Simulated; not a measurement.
# Geometry relaxation, with input and output: MgO (part 1 of 2)

- system: MgO (P6₃/mmc, 4 atoms in the cell)
- method: DFT, HSE06, plane waves, PAW, no spin polarisation (unnamed code)

The structure was built on a prototype by a generator. The geometry comes from this level: r2SCAN. Figures and captions count atoms from 1; the log counts them from 0 in places.

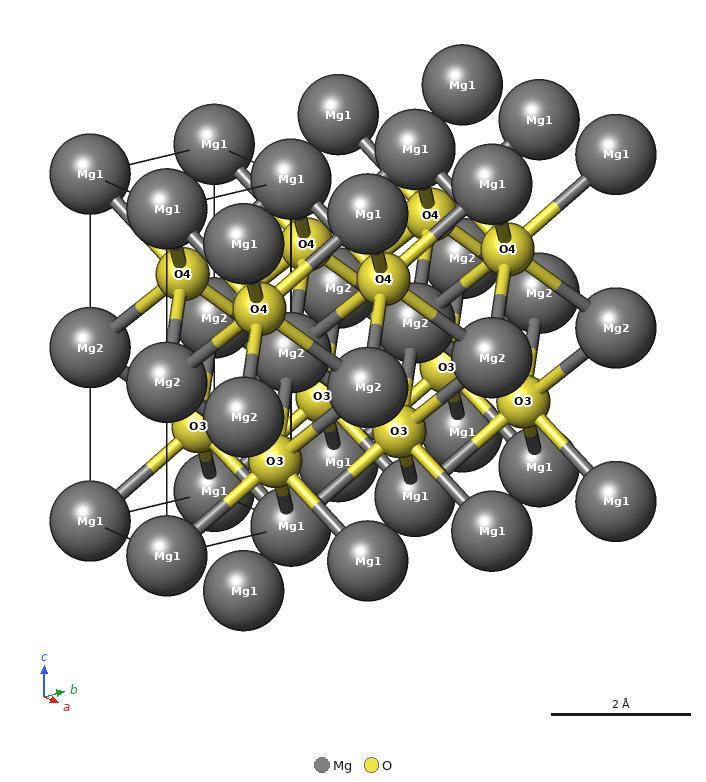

The input geometry (ball-and-stick view of the cell of the calculation, repeated 2 × 3 × 1, seen slightly off an axis; atoms are numbered from 1 in the order of the input). Near neighbours in the crystal (not all of them lie inside the picture): Mg has 6 O at 2.11 Å; O has 6 Mg at 2.11 Å.

### Input
```yaml
crystal:
  lattice:
    - [2.9230552965, 0.0, 0.0]
    - [-1.4615276483, 2.5314401435, 0.0]
    - [0.0, 0.0, 5.0921016501]
  atoms:
    - { symbol: Mg, position: [0.0, 0.0, 0.0] }
    - { symbol: Mg, position: [0.0, 0.0, 0.5] }
    - { symbol: O, position: [0.3333333333, 0.6666666667, 0.25] }
    - { symbol: O, position: [0.6666666667, 0.3333333333, 0.75] }
kpoints:
  mp_grid: { grid: [6, 6, 4] }
hamiltonian:
  xc: hse06
scf:
  occupations: { method: fermi_dirac, width: 0.02 }
relax:
  f_tol: 0.005
  cell: {}
output:
  write_density: true
  write_potential: true
  elf: true
  volumetric_format: npy
```

Machine: 2 threads of Intel Xeon (Sapphire Rapids), 64 GiB of memory available, shared host.

Run as:
```bash
dft run input.yaml --threads 2 --pin off --max-ram 2211MiB --backend cpu --events-out ev --progress --plain --runs-dir out
```

### What the program printed
```
Engine: dft, x86_64-unknown-linux-gnu
Pseudopotentials: kind: paw
Pseudopotential: Mg, paw, valence charge 10, recommended cutoff 420 eV (normal), Mg.paw
Pseudopotential: O, paw, valence charge 6, recommended cutoff 420 eV (normal), O.paw
Functional definition: HSE06
  parameter a = 0.25
  parameter omega = 0.11/bohr
  exchange = pbe_x - a*pbe_x_sr(omega) + a*exact_x_sr(omega)
  correlation = pbe_c
Crystal: 4 atoms, lattice volume = 37.679 Å³
Basis set: ecut = 420 eV, 713 PW (Γ), exchange–correlation on 40×40×72 points (8 copies of the dense FFT grid, shifted against one another)
Bands: 20, of which v1, the nominal top of the filled ones, is band 16 counted from 1 (15 counted from 0)
Symmetry: 24 space group operations
Space group: P63/mmc (ITA 194), of the structure as read, at distance tolerance 3.4e-5 Å
k-points: 21 of 144
Non-local potential: Mg, projectors of the file, l = 0: 3, l = 1: 2, l = 2: 1
Non-local potential: O, projectors of the file, l = 0: 2, l = 1: 2, l = 2: 1
PAW form: soft (Blöchl's): semilocal exchange-correlation on the pseudo side does not see the compensation charge
PAW frozen core: Mg, regenerated for the run's functional, and the local potential with it (the file was generated under x = pbe(κ = 0.804, μ = 0.2195149727645171), c = pbe(β = 0.06672455060314922))
PAW frozen core: O, regenerated for the run's functional, and the local potential with it (the file was generated under x = pbe(κ = 0.804, μ = 0.2195149727645171), c = pbe(β = 0.06672455060314922))
PAW one-centre angular grid: Mg, 110 points (default); XC on 96 Gauss nodes
PAW one-centre angular grid: O, 110 points (default); XC on 96 Gauss nodes
Initial density: superposition of atomic densities (neutral atoms: chi_scale 0, normalization atom), corrected by the library's trained network
Initial wavefunctions: pseudopotential atomic-orbital guess
Functional: x = pbe(κ = 0.804, μ = 0.2195149727645171), c = pbe(β = 0.06672455060314922), warm-up for x = pbe(κ = 0.804, μ = 0.2195149727645171) + 0.25 (exact − pbe) at short range (hse, ω = 0.20786987370883472 Å⁻¹), c = pbe(β = 0.06672455060314922); HSE06 as pw.x's `hse` composes it (authors' and Libxc's form: `xc: wpbeh`)
SCF iter   1: F=—  HF=-4987.658165 eV  |F-HF|=—  |Δ(HF+E_count)|=         —  Δρ=2.06e-3  dr2=1.10e-3  ethr=1.77e-3  ⟨swp⟩=2.0  Hψ=2711  notcnv=0
preconditioner: auto → none  [insulator: Δε(μ)=4.454 eV  Ē_g=15.854 eV  σ=0.020 eV  W_gap=1.00  n_scr=10 (ndim 8)  ℏωp=24.2 eV  f_vac=0.000  D(μ)=0.00/eV (n_scr^D=0)]
iter 2 solved again at ethr=1.80e-7 eV; its pass at ethr=3.44e-6 eV (dr2=5.76e-5 eV) is discarded
SCF iter   2: F=-4987.658261 eV  HF=-4987.658177 eV  |F-HF|=8.37e-5  |Δ(HF+E_count)|=   1.22e-5  Δρ=6.12e-4  dr2=5.72e-5  ethr=1.80e-7  ⟨swp⟩=2.1  Hψ=1804  notcnv=0  defer=2
SCF 1 stopped early in 2 iterations: F = -4987.658261 eV  dr2 = 5.72e-5
  greatest PAW one-centre occupation: 1.000 electrons in one spin orbital (limit 2), on the Mg atom at site 1 (counted from 0), in its partial waves of l = 0
Initial density: handed on by an earlier stage of this run
Initial wavefunctions: those handed on with the density
Functional: x = pbe(κ = 0.804, μ = 0.2195149727645171) + 0.25 (exact − pbe) at short range (hse, ω = 0.20786987370883472 Å⁻¹), c = pbe(β = 0.06672455060314922); HSE06 as pw.x's `hse` composes it (authors' and Libxc's form: `xc: wpbeh`)
Exchange kernel: α = 0.2500, screened, ω = 0.2079 Å⁻¹, Wigner–Seitz truncation, v(0) = 1041.1634 eV·Å³, q-mesh 6×6×4, nearest image of the exchange supercell L = 17.54 Å, pair-density grid 18×18×30, without the augmentation charges, whose exchange is taken in its separable form by FFT convolution over the k-point mesh (sized by the pseudopotential files, 18×18×36 at the most), smooth part of the exact exchange by density-matrix convolution
Frozen-core exchange: fock
SCF iter   1: F=—  HF=-4988.068328 eV  |F-HF|=—  |Δ(HF+E_count)|=         —  Δρ=7.62e-3  dr2=1.10e-2  ethr=1.79e-6  ⟨swp⟩=5.7  Hψ=1837  notcnv=0
preconditioner: auto → none  [insulator: Δε(μ)=6.168 eV  Ē_g=18.282 eV  σ=0.020 eV  W_gap=1.00  n_scr=10 (ndim 8)  ℏωp=24.2 eV  f_vac=0.000  D(μ)=0.00/eV (n_scr^D=0)]
SCF iter   2: F=—  HF=-4988.063874 eV  |F-HF|=—  |Δ(HF+E_count)|=   4.45e-3  Δρ=3.69e-3  dr2=2.31e-3  ethr=1.79e-6  ⟨swp⟩=3.0  Hψ=1118  notcnv=0
SCF iter   3: F=—  HF=-4988.070147 eV  |F-HF|=—  |Δ(HF+E_count)|=   6.27e-3  Δρ=1.47e-3  dr2=8.96e-4  ethr=1.79e-6  ⟨swp⟩=3.8  Hψ=1196  notcnv=0
SCF iter   4: F=—  HF=-4988.069918 eV  |F-HF|=—  |Δ(HF+E_count)|=   2.28e-4  Δρ=6.20e-4  dr2=1.33e-4  ethr=1.79e-6  ⟨swp⟩=3.3  Hψ=1010  notcnv=0
SCF iter   5: F=—  HF=-4988.069884 eV  |F-HF|=—  |Δ(HF+E_count)|=   3.46e-5  Δρ=9.10e-5  dr2=7.69e-6  ethr=3.34e-7  ⟨swp⟩=3.0  Hψ=887  notcnv=0
SCF iter   6: F=-4988.069933 eV  HF=-4988.069939 eV  |F-HF|=5.84e-6  |Δ(HF+E_count)|=   5.47e-5  Δρ=1.13e-4  dr2=5.19e-6  ethr=4.16e-9  ⟨swp⟩=4.4  Hψ=1242  notcnv=0
SCF 2 stopped early in 6 iterations: F = -4988.069933 eV  dr2 = 5.19e-6
hybrid outer 1: dexx = +7.349e-3 eV, tail = 7.90e-5 eV
Exchange kernel: α = 0.2500, screened, ω = 0.2079 Å⁻¹, Wigner–Seitz truncation, v(0) = 1041.1634 eV·Å³, q-mesh 6×6×4, nearest image of the exchange supercell L = 17.54 Å, pair-density grid 18×18×30, without the augmentation charges, whose exchange is taken in its separable form by FFT convolution over the k-point mesh (sized by the pseudopotential files, 18×18×36 at the most), smooth part of the exact exchange by density-matrix convolution
Frozen-core exchange: fock
SCF iter   1: F=—  HF=-4988.069860 eV  |F-HF|=—  |Δ(HF+E_count)|=         —  Δρ=8.30e-5  dr2=2.26e-6  ethr=1.23e-6  ⟨swp⟩=4.0  Hψ=902  notcnv=0
preconditioner: auto → none  [insulator: Δε(μ)=6.206 eV  Ē_g=18.278 eV  σ=0.020 eV  W_gap=1.00  n_scr=10 (ndim 8)  ℏωp=24.2 eV  f_vac=0.000  D(μ)=0.00/eV (n_scr^D=0)]
SCF iter   2: F=—  HF=-4988.069859 eV  |F-HF|=—  |Δ(HF+E_count)|=   4.73e-7  Δρ=2.11e-5  dr2=1.05e-7  ethr=6.90e-9  ⟨swp⟩=3.7  Hψ=1126  notcnv=0
SCF iter   3: F=—  HF=-4988.069860 eV  |F-HF|=—  |Δ(HF+E_count)|=   4.01e-7  Δρ=1.79e-5  dr2=7.93e-8  ethr=1.86e-10  ⟨swp⟩=4.0  Hψ=1320  notcnv=0
SCF iter   4: F=—  HF=-4988.069860 eV  |F-HF|=—  |Δ(HF+E_count)|=   3.12e-8  Δρ=2.08e-6  dr2=1.44e-9  ethr=1.86e-10  ⟨swp⟩=3.0  Hψ=908  notcnv=0
SCF iter   5: F=—  HF=-4988.069860 eV  |F-HF|=—  |Δ(HF+E_count)|=   6.22e-9  Δρ=2.41e-6  dr2=1.75e-9  ethr=1.93e-12  ⟨swp⟩=3.9  Hψ=1018  notcnv=0
SCF iter   6: F=-4988.069860 eV  HF=-4988.069860 eV  |F-HF|=0.00e0  |Δ(HF+E_count)|=  6.10e-10  Δρ=8.89e-8  dr2=3.15e-12  ethr=1.93e-12  ⟨swp⟩=3.8  Hψ=985  notcnv=0
SCF 3 converged in 6 iterations: F = -4988.069860 eV  dr2 = 3.15e-12
  Residual-converged pass: ⟨swp⟩=3.0  Hψ=1020  notcnv=0  max |occ|·‖R‖ = 1.3e-7 eV (tolerance 1.3e-7 eV)  dr2=3.16e-12  dr2_onsite=6.07e-13  max |Δocc| = 0.0e0
hybrid outer 2: dexx = +3.210e-7 eV, tail = 2.13e-8 eV, Δε = 3.96e-3 eV (about 1.40e-4 eV left of the loop's levels)
Exchange kernel: α = 0.2500, screened, ω = 0.2079 Å⁻¹, Wigner–Seitz truncation, v(0) = 1041.1634 eV·Å³, q-mesh 6×6×4, nearest image of the exchange supercell L = 17.54 Å, pair-density grid 18×18×30, without the augmentation charges, whose exchange is taken in its separable form by FFT convolution over the k-point mesh (sized by the pseudopotential files, 18×18×36 at the most), smooth part of the exact exchange by density-matrix convolution
Frozen-core exchange: fock
SCF iter   1: F=—  HF=-4988.069860 eV  |F-HF|=—  |Δ(HF+E_count)|=         —  Δρ=1.94e-6  dr2=7.47e-10  ethr=3.34e-10  ⟨swp⟩=6.4  Hψ=1080  notcnv=0
preconditioner: auto → none  [insulator: Δε(μ)=6.205 eV  Ē_g=18.277 eV  σ=0.020 eV  W_gap=1.00  n_scr=10 (ndim 8)  ℏωp=24.2 eV  f_vac=0.000  D(μ)=0.00/eV (n_scr^D=0)]
SCF iter   2: F=-4988.069860 eV  HF=-4988.069860 eV  |F-HF|=2.73e-12  |Δ(HF+E_count)|=  1.66e-10  Δρ=1.97e-7  dr2=9.62e-12  ethr=1.75e-12  ⟨swp⟩=4.0  Hψ=1200  notcnv=0
SCF 4 converged in 2 iterations: F = -4988.069860 eV  dr2 = 9.62e-12
  Residual-converged pass: ⟨swp⟩=3.0  Hψ=890  notcnv=0  max |occ|·‖R‖ = 1.2e-7 eV (tolerance 1.3e-7 eV)  dr2=9.75e-12  dr2_onsite=1.67e-12  max |Δocc| = 0.0e0
hybrid outer 3: dexx = +9.965e-11 eV, tail = 2.60e-11 eV, Δε = 3.23e-5 eV (about 2.83e-6 eV left of the loop's levels), ΔF = 1.39e-17 eV/Å (tail 6.37e-18)
relax step   1: F+E_penalty+E_count = -4988.06985952 eV  Δ(F+E_penalty+E_count) = +0.000e0 eV  max|allowed force component| = 1.214e-17 eV/Å  Δτ_max = 0.0000 Å  P = -0.318 GPa  Ω = 37.679 Å³  (16 SCF iters, accepted)
Crystal: 4 atoms, lattice volume = 37.646 Å³
Exchange kernel: α = 0.2500, screened, ω = 0.2079 Å⁻¹, Wigner–Seitz truncation, v(0) = 1041.1455 eV·Å³, q-mesh 6×6×4, nearest image of the exchange supercell L = 17.53 Å, pair-density grid 18×18×30, without the augmentation charges, whose exchange is taken in its separable form by FFT convolution over the k-point mesh (sized by the pseudopotential files, 18×18×36 at the most), smooth part of the exact exchange by density-matrix convolution
Frozen-core exchange: fock
iter 1 solved again at ethr=3.53e-7 eV; its pass at ethr=1.00e-1 eV (dr2=1.13e-4 eV) is discarded
SCF iter   1: F=—  HF=-4988.069723 eV  |F-HF|=—  |Δ(HF+E_count)|=         —  Δρ=2.54e-4  dr2=1.68e-5  ethr=3.53e-7  ⟨swp⟩=4.2  Hψ=1889  notcnv=0
preconditioner: auto → none  [insulator: Δε(μ)=6.214 eV  Ē_g=18.287 eV  σ=0.020 eV  W_gap=1.00  n_scr=10 (ndim 8)  ℏωp=24.2 eV  f_vac=0.000  D(μ)=0.00/eV (n_scr^D=0)]
iter 2 solved again at ethr=4.27e-9 eV; its pass at ethr=4.78e-8 eV (dr2=1.36e-6 eV) is discarded
SCF iter   2: F=—  HF=-4988.069715 eV  |F-HF|=—  |Δ(HF+E_count)|=   8.01e-6  Δρ=7.24e-5  dr2=1.87e-5  ethr=4.27e-9  ⟨swp⟩=2.0  Hψ=1765  notcnv=0
SCF iter   3: F=—  HF=-4988.070006 eV  |F-HF|=—  |Δ(HF+E_count)|=   2.90e-4  Δρ=1.64e-4  dr2=4.90e-6  ethr=4.27e-9  ⟨swp⟩=4.0  Hψ=1375  notcnv=0
SCF iter   4: F=-4988.070002 eV  HF=-4988.070002 eV  |F-HF|=7.02e-8  |Δ(HF+E_count)|=   3.42e-6  Δρ=2.54e-5  dr2=1.58e-7  ethr=4.27e-9  ⟨swp⟩=3.5  Hψ=1113  notcnv=0
SCF 5 stopped early in 4 iterations: F = -4988.070002 eV  dr2 = 1.58e-7
hybrid outer 1: dexx = +2.947e-4 eV, tail = 1.16e-6 eV
Exchange kernel: α = 0.2500, screened, ω = 0.2079 Å⁻¹, Wigner–Seitz truncation, v(0) = 1041.1455 eV·Å³, q-mesh 6×6×4, nearest image of the exchange supercell L = 17.53 Å, pair-density grid 18×18×30, without the augmentation charges, whose exchange is taken in its separable form by FFT convolution over the k-point mesh (sized by the pseudopotential files, 18×18×36 at the most), smooth part of the exact exchange by density-matrix convolution
Frozen-core exchange: fock
SCF iter   1: F=—  HF=-4988.070001 eV  |F-HF|=—  |Δ(HF+E_count)|=         —  Δρ=1.78e-5  dr2=3.65e-8  ethr=1.82e-8  ⟨swp⟩=4.5  Hψ=946  notcnv=0
preconditioner: auto → none  [insulator: Δε(μ)=6.212 eV  Ē_g=18.286 eV  σ=0.020 eV  W_gap=1.00  n_scr=10 (ndim 8)  ℏωp=24.2 eV  f_vac=0.000  D(μ)=0.00/eV (n_scr^D=0)]
SCF iter   2: F=—  HF=-4988.070001 eV  |F-HF|=—  |Δ(HF+E_count)|=   4.68e-8  Δρ=5.15e-6  dr2=6.76e-9  ethr=1.10e-10  ⟨swp⟩=4.0  Hψ=1218  notcnv=0
SCF iter   3: F=—  HF=-4988.070001 eV  |F-HF|=—  |Δ(HF+E_count)|=   1.35e-9  Δρ=3.59e-6  dr2=1.89e-9  ethr=1.73e-11  ⟨swp⟩=3.0  Hψ=1074  notcnv=0
SCF iter   4: F=—  HF=-4988.070001 eV  |F-HF|=—  |Δ(HF+E_count)|=   3.00e-9  Δρ=2.19e-6  dr2=8.87e-10  ethr=4.76e-12  ⟨swp⟩=3.2  Hψ=1014  notcnv=0
SCF iter   5: F=—  HF=-4988.070001 eV  |F-HF|=—  |Δ(HF+E_count)|=  6.44e-10  Δρ=9.62e-7  dr2=1.90e-10  ethr=2.67e-12  ⟨swp⟩=3.0  Hψ=893  notcnv=0
SCF iter   6: F=-4988.070001 eV  HF=-4988.070001 eV  |F-HF|=1.36e-11  |Δ(HF+E_count)|=  1.49e-10  Δρ=2.09e-7  dr2=1.29e-11  ethr=1.00e-12  ⟨swp⟩=3.0  Hψ=910  notcnv=0
SCF 6 converged in 6 iterations: F = -4988.070001 eV  dr2 = 1.29e-11
  Residual-converged pass: ⟨swp⟩=3.0  Hψ=918  notcnv=0  max |occ|·‖R‖ = 1.2e-7 eV (tolerance 1.3e-7 eV)  dr2=1.29e-11  dr2_onsite=8.70e-12  max |Δocc| = 0.0e0
  greatest PAW one-centre occupation: 1.000 electrons in one spin orbital (limit 2), on the Mg atom at site 0 (counted from 0), in its partial waves of l = 0
hybrid outer 2: dexx = +5.176e-9 eV, tail = 2.36e-9 eV, Δε = 6.35e-4 eV (about 4.32e-5 eV left of the loop's levels)
Exchange kernel: α = 0.2500, screened, ω = 0.2079 Å⁻¹, Wigner–Seitz truncation, v(0) = 1041.1455 eV·Å³, q-mesh 6×6×4, nearest image of the exchange supercell L = 17.53 Å, pair-density grid 18×18×30, without the augmentation charges, whose exchange is taken in its separable form by FFT convolution over the k-point mesh (sized by the pseudopotential files, 18×18×36 at the most), smooth part of the exact exchange by density-matrix convolution
Frozen-core exchange: fock
SCF iter   1: F=—  HF=-4988.070001 eV  |F-HF|=—  |Δ(HF+E_count)|=         —  Δρ=4.06e-7  dr2=2.01e-11  ethr=3.69e-11  ⟨swp⟩=5.9  Hψ=1035  notcnv=0
SCF iter   2: F=-4988.070001 eV  HF=-4988.070001 eV  |F-HF|=9.09e-13  |Δ(HF+E_count)|=  2.73e-11  Δρ=3.60e-8  dr2=1.67e-13  ethr=1.00e-12  ⟨swp⟩=2.0  Hψ=756  notcnv=0
SCF 7 converged in 2 iterations: F = -4988.070001 eV  dr2 = 1.67e-13
  Residual-converged pass: ⟨swp⟩=3.0  Hψ=1081  notcnv=0  max |occ|·‖R‖ = 1.2e-7 eV (tolerance 1.3e-7 eV)  dr2=2.12e-13  dr2_onsite=1.44e-14  max |Δocc| = 0.0e0
hybrid outer 3: dexx = +1.705e-12 eV, tail = 4.26e-13 eV, Δε = 1.48e-5 eV (about 1.31e-6 eV left of the loop's levels), ΔF = 1.16e-17 eV/Å (tail 3.65e-6)
relax step   2: F+E_penalty+E_count = -4988.07000144 eV  Δ(F+E_penalty+E_count) = -1.419e-4 eV  max|allowed force component| = 2.544e-17 eV/Å  Δτ_max = 0.0000 Å  P = -0.174 GPa  Ω = 37.646 Å³  energy of the carried Pulay correction = +9.333e-5 eV  (12 SCF iters, accepted)
Crystal: 4 atoms, lattice volume = 37.607 Å³
Exchange kernel: α = 0.2500, screened, ω = 0.2079 Å⁻¹, Wigner–Seitz truncation, v(0) = 1041.1305 eV·Å³, q-mesh 6×6×4, nearest image of the exchange supercell L = 17.53 Å, pair-density grid 18×18×30, without the augmentation charges, whose exchange is taken in its separable form by FFT convolution over the k-point mesh (sized by the pseudopotential files, 18×18×36 at the most), smooth part of the exact exchange by density-matrix convolution
Frozen-core exchange: fock
iter 1 solved again at ethr=4.91e-7 eV; its pass at ethr=1.00e-1 eV (dr2=1.57e-4 eV) is discarded
SCF iter   1: F=—  HF=-4988.069749 eV  |F-HF|=—  |Δ(HF+E_count)|=         —  Δρ=3.04e-4  dr2=2.42e-5  ethr=4.91e-7  ⟨swp⟩=4.1  Hψ=1799  notcnv=0
preconditioner: auto → none  [insulator: Δε(μ)=6.226 eV  Ē_g=18.300 eV  σ=0.020 eV  W_gap=1.00  n_scr=10 (ndim 8)  ℏωp=24.2 eV  f_vac=0.000  D(μ)=0.00/eV (n_scr^D=0)]
iter 2 solved again at ethr=6.22e-9 eV; its pass at ethr=6.86e-8 eV (dr2=1.99e-6 eV) is discarded
SCF iter   2: F=—  HF=-4988.069737 eV  |F-HF|=—  |Δ(HF+E_count)|=   1.14e-5  Δρ=8.70e-5  dr2=2.62e-5  ethr=6.22e-9  ⟨swp⟩=2.0  Hψ=1763  notcnv=0
SCF iter   3: F=—  HF=-4988.070140 eV  |F-HF|=—  |Δ(HF+E_count)|=   4.03e-4  Δρ=1.95e-4  dr2=6.89e-6  ethr=6.22e-9  ⟨swp⟩=4.0  Hψ=1375  notcnv=0
SCF iter   4: F=-4988.070135 eV  HF=-4988.070135 eV  |F-HF|=1.12e-7  |Δ(HF+E_count)|=   4.79e-6  Δρ=3.02e-5  dr2=2.27e-7  ethr=6.22e-9  ⟨swp⟩=3.5  Hψ=1111  notcnv=0
SCF 8 stopped early in 4 iterations: F = -4988.070135 eV  dr2 = 2.27e-7
hybrid outer 1: dexx = +4.086e-4 eV, tail = 1.63e-6 eV
Exchange kernel: α = 0.2500, screened, ω = 0.2079 Å⁻¹, Wigner–Seitz truncation, v(0) = 1041.1305 eV·Å³, q-mesh 6×6×4, nearest image of the exchange supercell L = 17.53 Å, pair-density grid 18×18×30, without the augmentation charges, whose exchange is taken in its separable form by FFT convolution over the k-point mesh (sized by the pseudopotential files, 18×18×36 at the most), smooth part of the exact exchange by density-matrix convolution
Frozen-core exchange: fock
```

The HSE06 relaxation behind this (4 atoms in its input) took 45 s of wall time on 2 threads of Intel Xeon Platinum 8488C (Sapphire Rapids). The machine was shared with other jobs. The unnamed code was a development build.
